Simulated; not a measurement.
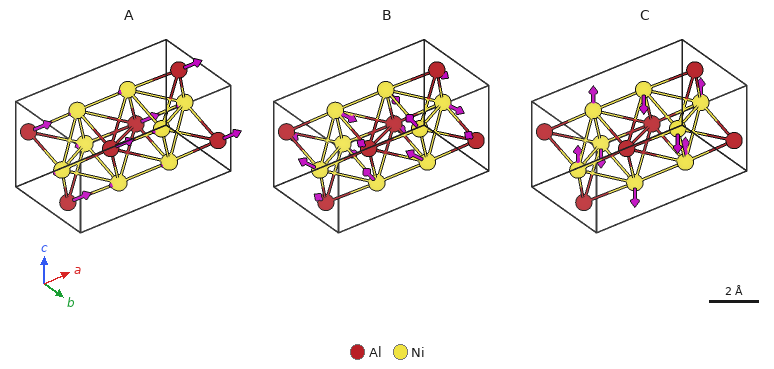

Modes of crystalline AlNi2 (a generated structure), space group Cmcm (No. 63), at the zone centre. The purple arrows give the relative displacements of the atoms. The picture is a ball-and-stick view of the conventional cell (2 times the calculation's cell), seen from a free direction. Lengths and directions refer to the drawn axes.

Computed with DFT PBE, scalar-relativistic, plane waves, PAW.

The frequencies depend somewhat on the k-mesh and the smearing.

> Which are infrared-active and which Raman-active?

A is B₃u, infrared-active by symmetry (320 cm⁻¹). B is A_g, Raman-active by symmetry (147 cm⁻¹). C is A_u, silent by symmetry (neither infrared- nor Raman-active) (163 cm⁻¹). The crystal has a centre of inversion, so no mode is both. In a metal the free carriers screen the infrared response.

The PBE phonon run behind this took 25 min of wall time on 4 threads of Arm Neoverse V1, with a peak memory of 2.9 GiB. The host was shared, so the time is rough. The program was a development build.
